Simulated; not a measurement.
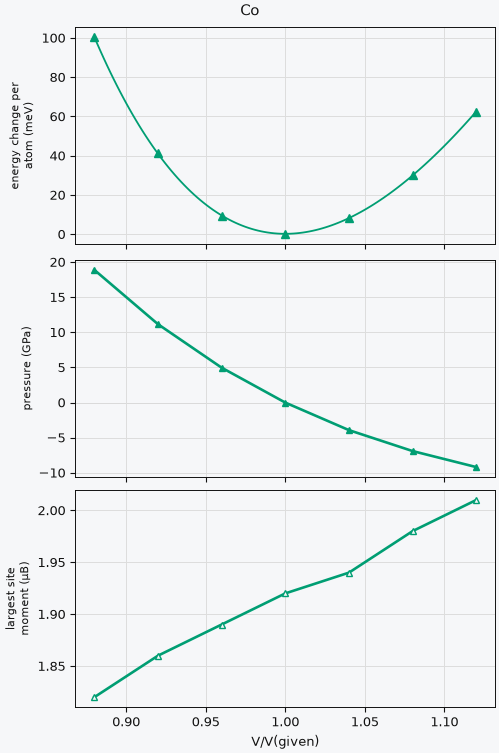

The figure shows the energy change per atom, pressure and largest site moment against V/V(given) for Co, space group Fd-3m (No. 227).

Cell as given: a = 3.560 Å, b = 3.560 Å, c = 3.560 Å, α = 60.00°, β = 60.00°, γ = 60.00°; 2 atoms.

Computed with an electronic-structure code: plane-wave DFT, scalar-relativistic PAW made under PBE with cores redone for the functional, no dispersion; the given relaxed cell is scaled uniformly, energy at zero smearing counts from the unscaled cell, pressure at the given Fermi-Dirac smearing is positive in compression. Level: r2SCAN, spin-polarised. The state reached is ferromagnetic.

```json
{"setting": "wave cutoff", "value": "500 eV"}
{"setting": "smearing width", "value": "0.05 eV"}
{"setting": "k mesh", "value": "12×12×12"}
```

V(given) is 15.95 Å³/atom.

Tabulate the plotted points.

```csv
V/V(given),energy change per atom (meV),pressure (GPa),largest site moment (μB)
0.88,100,18.88,1.82
0.92,41,11.15,1.86
0.96,10,4.96,1.89
1.00,0,-0.01,1.92
1.04,8,-3.93,1.94
1.08,30,-6.91,1.98
1.12,62,-9.19,2.01
```

Keep in mind: search for a lower magnetic state is off.

Cost: 7 timed runs behind this (r2SCAN equation of state; inputs of 2 atoms) took 32 to 49 s of wall time each (median 40 s), on one thread of Intel Xeon Platinum 8259CL (Skylake/Cascade Lake). The hosts were shared, so the times are rough. The program was a development build.
